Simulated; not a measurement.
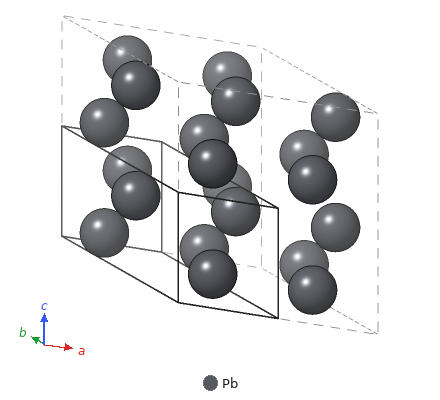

The structure; the drawing may span several cells.

Given this structure, the input geometry of an electronic-structure calculation (not necessarily at equilibrium); the starting structure was generated, so it need not be a known form of this composition, written in its standard cell:

```xyz
4
Lattice="3.4525 0.0000 0.0000 0.0000 11.2101 0.0000 -0.7745 0.0000 3.5010" Properties=species:S:1:pos:R:3 pbc="T T T"
Pb   -0.5809    4.0956    2.6258
Pb    1.5326    1.5095    0.8753
Pb    1.1454    9.7007    2.6258
Pb   -0.1936    7.1145    0.8753
```

**What does the kinematic electron diffraction pattern along [100] look like at 100 kV (B = 0.5 Å²)?**

The spots form a rectangular net whose two shortest vectors correspond to d = 5.61 Å and 3.50 Å, 90.0° apart. They are 0 2 0 and 0 0 1 (itself extinct). The pattern has symmetry 2mm. The lattice centring (C) removes all reflections that break h + k = 2n; a glide plane extinguishes reflections such as 0 0 1, 0 0 3.

Strongest reflections with d > 1.04 Å, one of each family (|F|² from tabulated Gaussian fits of the electron scattering factors, times a small damping for the curvature of the Ewald sphere):

```tsv
hkl	d (Å)	I (strongest = 100)
0 2 1	2.969	100
0 4 0	2.803	89
0 0 2	1.751	44
0 6 1	1.648	34
0 4 2	1.485	29
0 8 0	1.401	22
```

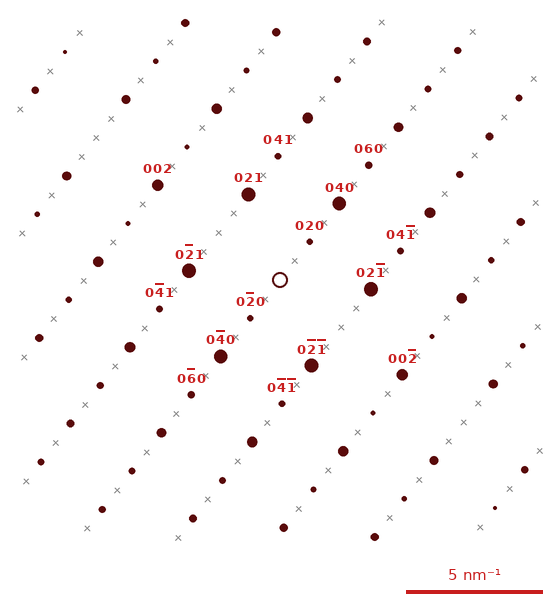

Calculated pattern, seen from the source side with [100] pointing towards the source; crosses mark the places of extinct reflections.

Run time: the run behind this (2 atoms in its input) needed 38 s on 2 threads of Arm Neoverse V2. Launch command: `dft run input.yaml --threads 2 --pin off --max-ram 5120MiB --backend cpu --events-out ev --progress --plain --runs-dir out`. The host was shared with other jobs. The program was a development build.
